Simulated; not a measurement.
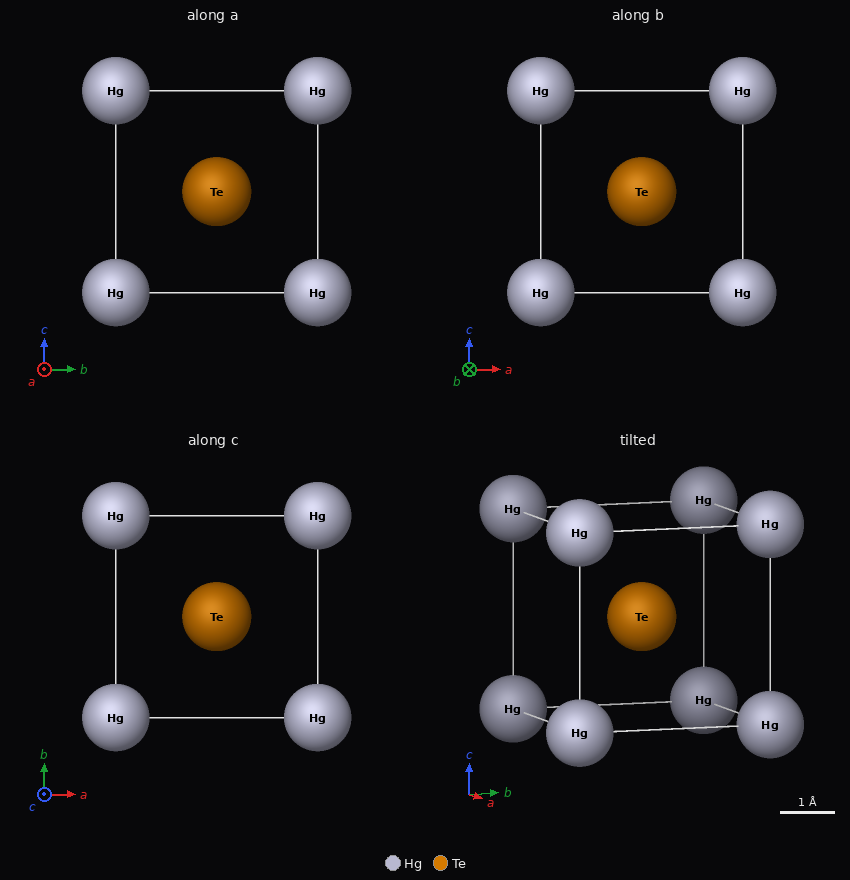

Spheres-only drawing of the structure, looking along the a axis, along the b axis, along the c axis and slightly off an axis. The edges of the conventional unit cell are marked.

Lattice parameters: a = 3.7903 Å, b = 3.7903 Å, c = 3.7903 Å, α = 90.000°, β = 90.000°, γ = 90.000°.

From the views, write a CIF in P1 with every atom of the cell.

```cif
data_structure
_symmetry_space_group_name_H-M 'P 1'
_symmetry_Int_Tables_number 1
_cell_length_a 3.7903
_cell_length_b 3.7903
_cell_length_c 3.7903
_cell_angle_alpha 90.000
_cell_angle_beta 90.000
_cell_angle_gamma 90.000
_cell_volume 54.45
loop_
_atom_site_label
_atom_site_type_symbol
_atom_site_fract_x
_atom_site_fract_y
_atom_site_fract_z
_atom_site_occupancy
Hg1 Hg 0.0000 0.0000 0.0000 1
Te1 Te 0.5000 0.5000 0.5000 1
```

The model was built from a structure type filled with these elements by a generator (whether the compound takes this form wasn't checked). Earlier steps of the study may have refined or changed the cell and positions. A calculation with the program used it as input.

The r2SCAN single point behind this (2 atoms in its input) took 2.1 s of wall time on 4 threads (processor not recorded). Launch command: `dft run input.yaml --threads 4 --pin off --max-ram 3686MiB --backend cpu --events-out ev --progress --plain --runs-dir out`. The program was a development build.
